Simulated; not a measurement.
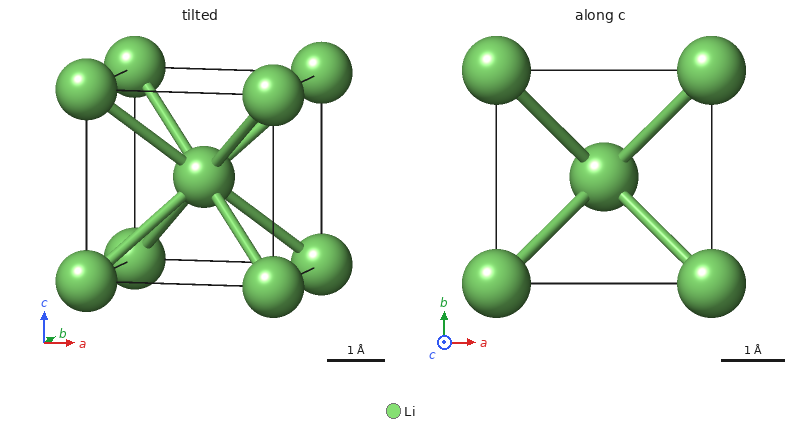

This ball-and-stick model is shown slightly off an axis and along the c axis. Lines trace the edges of the drawn cell (a repeat of the simulation cell).

Li, a = 3.446 Å, b = 3.414 Å, c = 3.447 Å, α = 90.00°, β = 90.00°, γ = 90.00°. Strictly the space group is I4/mmm (No. 139, within 0.01 Å). It is a distorted form of a body-centred cubic structure, space group Im-3m (No. 229) within 0.25 Å: body-centred cubic (W type). The cell started as a structure type filled with this element by a generator (whether the element takes this form wasn't checked). Earlier steps of the study may have refined or changed the cell and positions. An electronic-structure calculation with the program was run on it.

This one geometry was computed with an electronic-structure code (DFT, plane waves, PAW) at three levels of theory: r2SCAN, LDA and PBE.

Q: How does the band gap change with the level of theory?

A: All levels give a metal.

Q: Collect the results in a table.

A:
| level | cutoff (eV) | k-mesh of the run's cell | gap (eV) | pressure (GPa) |
| --- | --- | --- | --- | --- |
| r2SCAN | 500 | 24×24×24 | metal | 0.5 |
| LDA | 420 | 24×24×24 | metal | -0.9 |
| PBE | 420 | 24×24×24 | metal | 0.0 |

Gaps are taken on the k-mesh, the band path or extra points of each run.

Wall times: LDA single point, 1.7 min; PBE single point, 2.2 min; r2SCAN single point, 2.5 min. They ran on one thread of Arm Neoverse V1. Launch command: `dft run input.yaml --threads 1 --pin off --max-ram 2560MiB --backend cpu --events-out ev --progress --plain --runs-dir out`. Each time covers all that its run computed. The hosts were shared, and the program was a development build.
